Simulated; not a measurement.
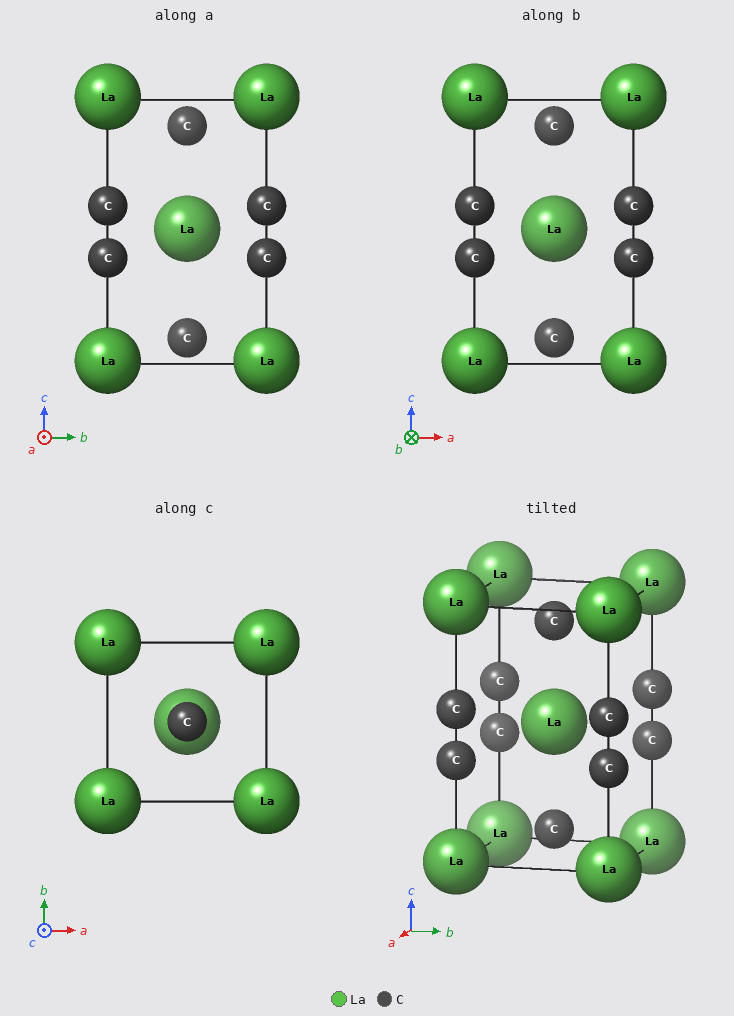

The crystal in a spheres-only representation, seen along the a axis, along the b axis, along the c axis and slightly off an axis. Atoms at the boundary of the conventional unit cell (the box) are drawn once for each face, edge or corner they touch.

Lattice parameters: a = 3.953 Å, b = 3.953 Å, c = 6.571 Å, α = 90.00°, β = 90.00°, γ = 90.00°.

**Record the structure as a table of Wyckoff sites, with free fractional coordinates to two decimals.**

Space group I4mm (No. 107).
```tsv
atom	site	x	y	z
La	2a	0.00	0.00	0.01
C	2a	0.00	0.00	0.40
C	2a	0.50	0.50	0.10
```

Provenance: a structure type known for this compound. The cell was then strained or its atoms displaced on purpose. A calculation with the program used it as input.

At this level of theory the run's own cell isn't at rest (force components up to 0.6 eV/Å), so its distances can differ from those at equilibrium, the more so the softer the solid.

Timing: a run of the PBE single point behind this (3 atoms in its input) took 7 s of wall time on 2 threads of Intel Xeon Platinum 8175M (Skylake/Cascade Lake), with a peak memory of 0.49 GiB. The host was shared, and the program was a development build.
